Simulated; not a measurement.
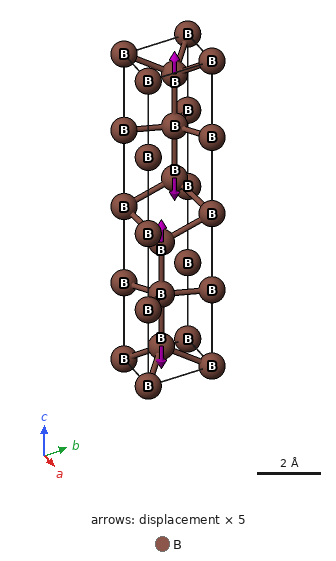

This is a relaxation of a crystal of B (a generated structure, set up in P6_3/mmc) (coarse preliminary run). The starting structure is drawn; purple arrows show the displacements (the part carried along by the change of the cell is left out), 5 times their true length.

Style: ball-and-stick. Shown: the cell of the calculation, slightly off an axis.

Theory: DFT PBE, scalar-relativistic, plane waves, PAW. (plane-wave cutoff 420 eV; k-point mesh 6 × 6 × 2; occupations gaussian; smearing width 0.1 eV; no spin polarisation; cell and atoms relaxed; force threshold 0.04 eV/Å; at most 70 steps)

Question: What happened in the run?

Answer: The largest moves relative to the cell, 0.16 Å, are those of B atoms. The drawn cell changes as follows: a = b 2.932 → 2.969 Å (+1.3 %), c 10.343 → 9.108 Å (−11.9 %); the volume changes by −9.7 %. Near-neighbour distances that change, for instance: B–B 2.586 → 2.277 Å, B–B 2.353 → 2.050 Å, B–B 1.880 → 1.804 Å, B–B 1.768 → 1.715 Å. Bond angles that change, for instance: B–B–B 77.5° → 69.2°, B–B–B 102.5° → 110.8°, B–B–B 115.8° → 108.2°. The space group stays P6_3/mmc (No. 194). Over 3 accepted moves (5 points after the start) the energy falls by 1.375 eV per cell of the calculation. Largest force component: 1.2 eV/Å at the start, 0.035 eV/Å at the end. The pressure goes from −11.52 to −0.17 GPa. The line search rejected the trial step at point 3 of the run, counted from 0. The SCF was repeated once at an unchanged geometry on a basis and grid sized afresh for the cell, which shifted the energy by 5.4 meV per cell of the calculation at most. The run took 11 s on 1 thread of Arm Neoverse V1 (shared host), peak memory 0.32 GiB.
